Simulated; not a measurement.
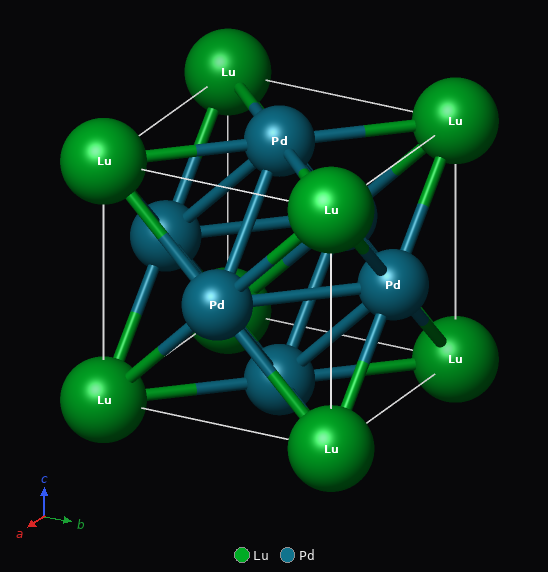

Crystal structure, ball-and-stick style, seen from a general direction. Atoms at the boundary of the conventional unit cell (the box) are drawn once for each face, edge or corner they touch.

Lattice: a = 4.220 Å, b = 4.220 Å, c = 4.220 Å, α = 90.00°, β = 90.00°, γ = 90.00°.

Contacts drawn as bonds: Lu–Pd up to 3.34 Å, Pd–Pd up to 3.34 Å (cut-off distances).

The composition is LuPd3.

### Determine the space group.

Pm-3m (No. 221), with Lu on 1a and Pd on 3c.

### To which structure type does it belong?

Cu₃Au (L1₂) type.

### What kind of network do the bonds form?

The bonds build a three-dimensional framework.

It goes back to a structure type known for this compound. The cell was then strained or its atoms displaced on purpose. The program was used for an electronic-structure calculation on it.

At this level of theory the cell isn't at rest (stretched, at -10 GPa), so its distances can differ from those at equilibrium, the more so the softer the solid.

A run of the PBE single point behind this (4 atoms in its input) needed 4.8 s on 2 threads of Arm Neoverse V2, with a peak memory of 0.4 GiB. The host was shared, so the time is rough. The program was a development build.
